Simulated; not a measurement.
System: AlN, space group P3m1 (No. 156) (cell built by us, not taken from a database).

Input file:
```
crystal:
  lattice:
    - [3.1207785649, 2.89e-08, 0.0]
    - [-1.5603893075, 2.7026735024, 0.0]
    - [0.0, 0.0, 20.2240195223]
  atoms:
    - { symbol: Al, position: [0.3333333333, 0.6666666667, 0.8275444644] }
    - { symbol: Al, position: [0.0, 0.0, 0.7019908767] }
    - { symbol: Al, position: [0.6666666667, 0.3333333333, 0.3285468434] }
    - { symbol: Al, position: [0.6666666667, 0.3333333333, 0.5774934141] }
    - { symbol: Al, position: [0.0, 0.0, 0.4529987077] }
    - { symbol: Al, position: [0.3333333333, 0.6666666667, 0.0774958088] }
    - { symbol: Al, position: [0.0, 0.0, 0.2030496899] }
    - { symbol: Al, position: [0.6666666667, 0.3333333333, 0.9530413218] }
    - { symbol: "N", position: [0.6666666667, 0.3333333333, 0.0472226169] }
    - { symbol: "N", position: [0.6666666667, 0.3333333333, 0.6716937643] }
    - { symbol: "N", position: [0.3333333333, 0.6666666667, 0.9222611229] }
    - { symbol: "N", position: [0.0, 0.0, 0.2977690182] }
    - { symbol: "N", position: [0.0, 0.0, 0.7967344071] }
    - { symbol: "N", position: [0.0, 0.0, 0.5471939237] }
    - { symbol: "N", position: [0.3333333333, 0.6666666667, 0.1722414144] }
    - { symbol: "N", position: [0.6666666667, 0.3333333333, 0.4227236058] }
basis:
  ecutwfc: 420
kpoints:
  mp_grid: { grid: [12, 12, 2] }
hamiltonian:
  xc: pbe
scf:
  occupations: { method: fixed }
output:
  forces: true
  stress: true
  eigenvalues: true
  polarization: {}
elastic:
  mode: relaxed_ion
  stencil: two_point
```

Run as:
```bash
dft run input.yaml --threads 4 --pin off --max-ram 8192MiB --backend cpu --events-out ev --progress --plain --runs-dir out
```

Calculation: proper piezoelectric stress tensor of an insulator from Berry phases at small strains, Voigt columns xx yy zz yz xz xy, Cartesian axes of the cell vectors; plane waves with PAW datasets, Γ-centred k mesh. Level: PBE, no spin polarisation.

- wave cutoff: 420 eV
- k mesh: 12×12×2
- occupations: fixed
- pressure: 0 GPa
- ions: relaxed
- strain amplitude: 0.002

Describe the result: the piezoelectric tensor e in Voigt notation.

The largest component is e33 = 0.942 C/m². Five components exceed 1 % of the largest: e15 = −0.284, e24 = −0.284, e31 = −0.410, e32 = −0.410, e33 = 0.942 C/m².

```tsv
	xx	yy	zz	yz	xz	xy
x	0.000	0.000	0.000	0.000	-0.284	0.000
y	0.000	0.000	0.000	-0.284	0.000	0.000
z	-0.410	-0.410	0.942	0.000	0.000	0.000
```

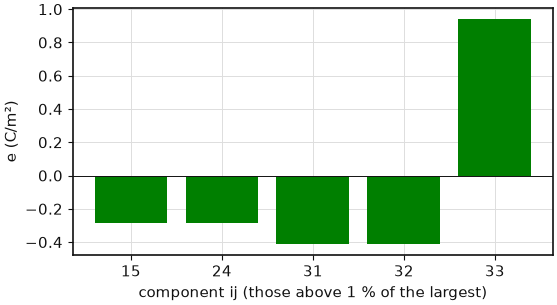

Time and hardware: a run of the PBE elastic-constant calculation behind this (16 atoms in its input) took 20 min of wall time on 4 threads of Arm Neoverse V1, with a peak memory of 1.3 GiB. The host was shared, so the time is rough. The program was a development build.
